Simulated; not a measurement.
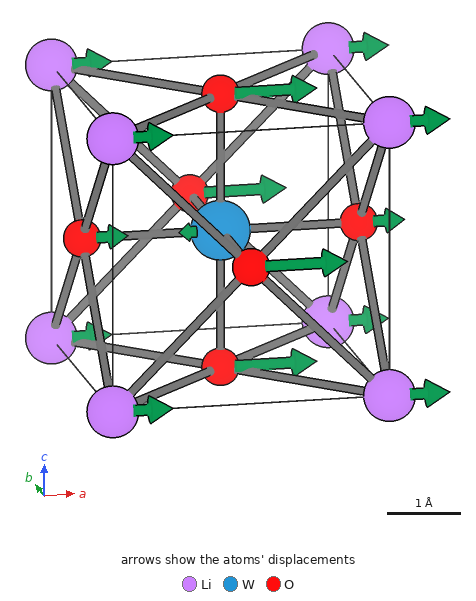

One vibrational mode of a crystal of LiWO$_{3}$ (a generated structure) at the zone centre. Displacements are drawn as green arrows; their common scale and sign are arbitrary. Style: ball-and-stick. Shown: the cell of the calculation, slightly off an axis.

Method: DFT PBE, scalar-relativistic, plane waves, PAW.

Input file:
```yaml
crystal:
  lattice:
    - [3.8893489958, 0.0, 0.0]
    - [0.0, 3.8893489958, 0.0]
    - [0.0, 0.0, 3.8893489958]
  atoms:
    - { symbol: Li, position: [0.0, 0.0, 0.0] }
    - { symbol: W, position: [0.5, 0.5, 0.5] }
    - { symbol: O, position: [0.5, 0.5, 0.0] }
    - { symbol: O, position: [0.0, 0.5, 0.5] }
    - { symbol: O, position: [0.5, 0.0, 0.5] }
basis:
  ecutwfc: 420
kpoints:
  mp_grid: { grid: [10, 10, 10] }
hamiltonian:
  xc: pbe
scf:
  occupations: { method: fermi_dirac, width: 0.15 }
output:
  eigenvalues: true
phonons:
  method: dfpt
  eigenvectors: true
```

The frequencies depend somewhat on the k-mesh and the smearing.

What mode is this, and where does it lie in the spectrum?

This is the T₁u mode (triply degenerate; one member of the set is drawn) at 351 cm⁻¹, optical level 3 of 4, counted from below (1 lower level is imaginary, so the structure is unstable), infrared-active by symmetry. All motion is along a; the kinetic energy is shared as O 75 %, W 21 %, Li 4 %. In this calculation the crystal has no gap, so free carriers would screen its infrared response.

Limits of the set-up: an odd number of electrons was run without spin polarisation, which fails if the electron would localise.

Run time: the PBE phonon run behind this took 2.2 min on one thread (processor not recorded). The program was a development build.
